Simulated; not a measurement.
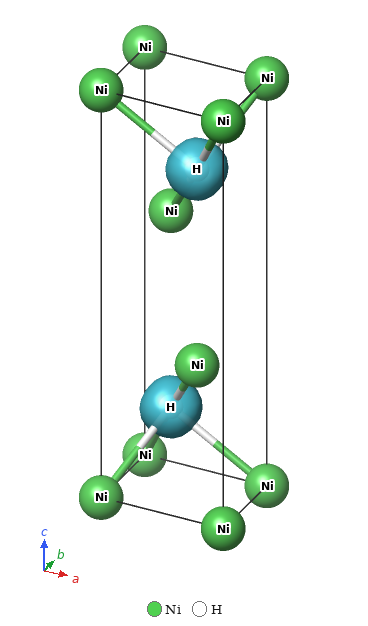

Ni₃H₂. Isosurface of the ELF at 0.75 (cyan), seen slightly off an axis. Only the valence region is drawn (cores and ρ < 0.01 e/Å³ removed). Sticks mark near contacts.

Space group P-3m1; started from the A-type sesquioxide_164 prototype, which need not be the ambient phase; computed without spin polarisation.

Computed with an electronic-structure code, DFT PBE, scalar-relativistic, plane waves, PAW.

Question: Describe the localisation domains.

Answer: The ELF exceeds this value in two regions around hydrogen nuclei, counted in one cell of 5 atoms. Any copies at cell faces, edges or corners count once.

Values along some short contacts:
Ni–H (1.81 Å): the ELF climbs to about 0.95 towards the hydrogen. Ni–H (1.87 Å): the ELF climbs to about 0.95 towards the hydrogen.

Question: Does the calculation give a band gap?

Answer: It is metallic or semimetallic at this level of theory: no gap opens.

Timing: the PBE cell relaxation behind this (5 atoms in its input) took 2.1 min of wall time on one thread of Intel Xeon Platinum 8259CL (Skylake/Cascade Lake), with a peak memory of 0.54 GiB. The host was shared, and the program was a development build.
